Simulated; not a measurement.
```
Bi Se
1.0
     6.69627    0.00000    0.00000
     0.00000    6.69627    0.00000
     0.00000    0.00000    6.98193
Bi Se
4 8
Direct
  0.00000 0.00000 0.00000
  0.50000 0.50000 0.50000
  0.00000 0.50000 0.25000
  0.50000 0.00000 0.75000
  0.32542 0.25000 0.12500
  0.82542 0.75000 0.62500
  0.25000 0.82542 0.37500
  0.75000 0.32542 0.87500
  0.75000 0.17458 0.37500
  0.25000 0.67458 0.87500
  0.17458 0.25000 0.62500
  0.67458 0.75000 0.12500
```

Space group I-42d; a cell that goes back to a database of computed crystals (as listed there, or changed since), not necessarily the ambient phase; started from the SiO2-122 prototype, which need not be the ambient phase.

Method: DFT, r2SCAN+rVV10, plane waves, PAW.

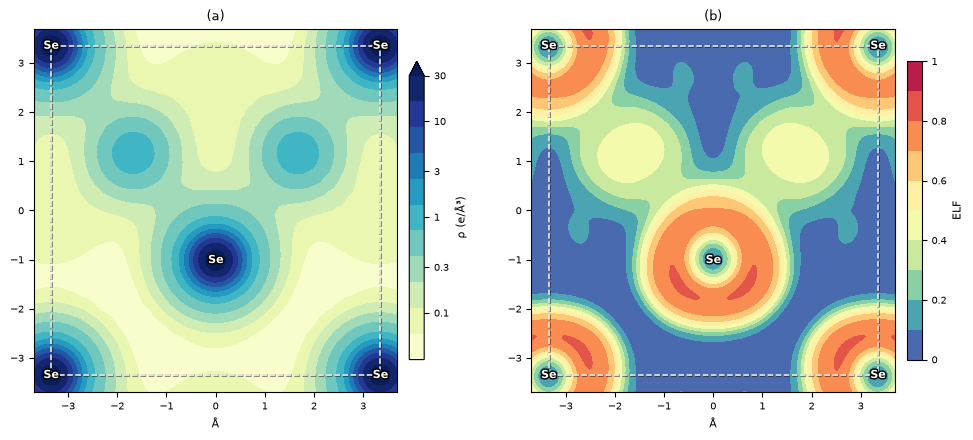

BiSe$_{2}$. (a) valence electron density; (b) electron localisation function on the (001) plane of the conventional cell.

### Interpret the plot.

The plane passes through Se nuclei. Atoms just off the plane (Bi, 0.9 Å away) can leave unmarked features too. Between the atoms the lowest density in this plane is 0.03 e/Å³.

Cost: the r2SCAN+rVV10 relaxation behind this (6 atoms in its input) needed 3.6 min (wall time) on 2 threads of Intel Xeon at 2.7 GHz, with a peak memory of 1 GiB. Launch command: `dft run input.yaml --threads 2 --pin off --max-ram 2211MiB --backend cpu --events-out ev --progress --plain --runs-dir out`. The host was shared with other jobs. The program was a development build.
